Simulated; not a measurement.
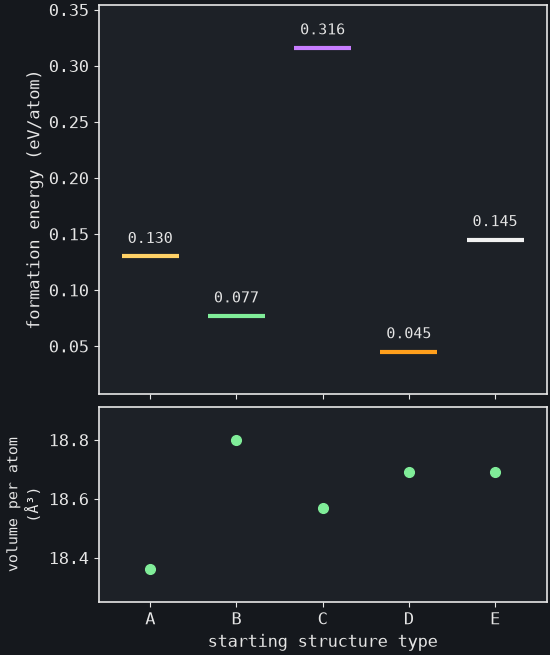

The plot gives the computed formation energy of each starting structure type, with the volume per atom below, for Zr₃O. The labels are replaced by letters. In alphabetical order the cases are: A15 type; BiF3 (D0_3); Cu3Au (L1_2); Ni3Sn (D0_19); TiAl3 (D0_22).

Computed with an electronic-structure code: a formula put on the sites of a structure type, uncorrected energy per atom over the elements' standard states (H N O F Cl as gases), plane-wave PAW DFT, cell and atoms relaxed at 0 K and 0 GPa, spin start parallel or as listed, metals to 4 meV/atom. Level: PBE, no spin polarisation.

```tsv
setting	value
wave cutoff	420 eV
```

The names give the starting types; a cell can relax into another structure.

Question: Which letter stands for which starting structure type?

Answer: A: Ni3Sn (D0_19) (0.130 eV/atom); B: TiAl3 (D0_22) (0.077 eV/atom); C: BiF3 (D0_3) (0.316 eV/atom); D: A15 type (0.045 eV/atom); E: Cu3Au (L1_2) (0.145 eV/atom).

Time and hardware: 5 timed runs behind this (PBE cell relaxation; inputs of 4 to 8 atoms) took 32 s to 2.7 min of wall time each (median 80 s), on one thread of Arm Neoverse V2. The hosts were shared, so the times are rough. The program was a development build.
